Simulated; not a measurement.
Cu (P6_3/mmc, No. 194): the end point of a relaxation with the program, DFT, PBE, plane waves (420 eV) with PAW, scalar-relativistic; the starting structure was generated, so it need not be a known form of this composition.

```cif
data_structure
_symmetry_space_group_name_H-M 'P 1'
_symmetry_Int_Tables_number 1
_cell_length_a 2.5675
_cell_length_b 2.5675
_cell_length_c 8.3850
_cell_angle_alpha 90.000
_cell_angle_beta 90.000
_cell_angle_gamma 120.000
_cell_volume 47.87
loop_
_atom_site_label
_atom_site_type_symbol
_atom_site_fract_x
_atom_site_fract_y
_atom_site_fract_z
_atom_site_occupancy
Cu1 Cu 0.00000 0.00000 0.00000 1
Cu2 Cu 0.00000 0.00000 0.50000 1
Cu3 Cu 0.33333 0.66667 0.25000 1
Cu4 Cu 0.66667 0.33333 0.75000 1
```

### What will an iDPC-like image along [100] show? Simulated as the projected potential of neutral atoms (B = 0.8 Å²) blurred by a 1.02 Å probe, the thin-sample limit of integrated differential phase contrast. The display is stretched by a gamma of 0.65; percentages refer to the linear signal.

The columns repeat on a rectangular net of 2.22 × 8.39 Å (plane group p2mg). All columns are alike (Cu). The shortest distance between visible columns is 2.22 Å in projection. Along the beam the structure repeats every 2.57 Å (by the cell; the image doesn't show it).

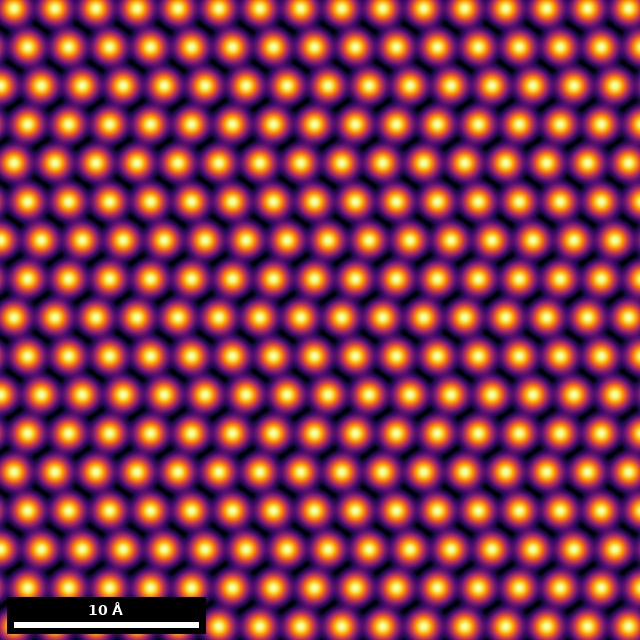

The simulated image.

Time and hardware: the PBE relaxation behind this (4 atoms in its input) took 38 s of wall time on one thread of Intel Xeon Platinum 8259CL (Skylake/Cascade Lake). Launch command: `dft run input.yaml --threads 1 --pin off --max-ram 3584MiB --backend cpu --events-out ev --progress --plain --runs-dir out`. The host was shared, and the program was a development build.
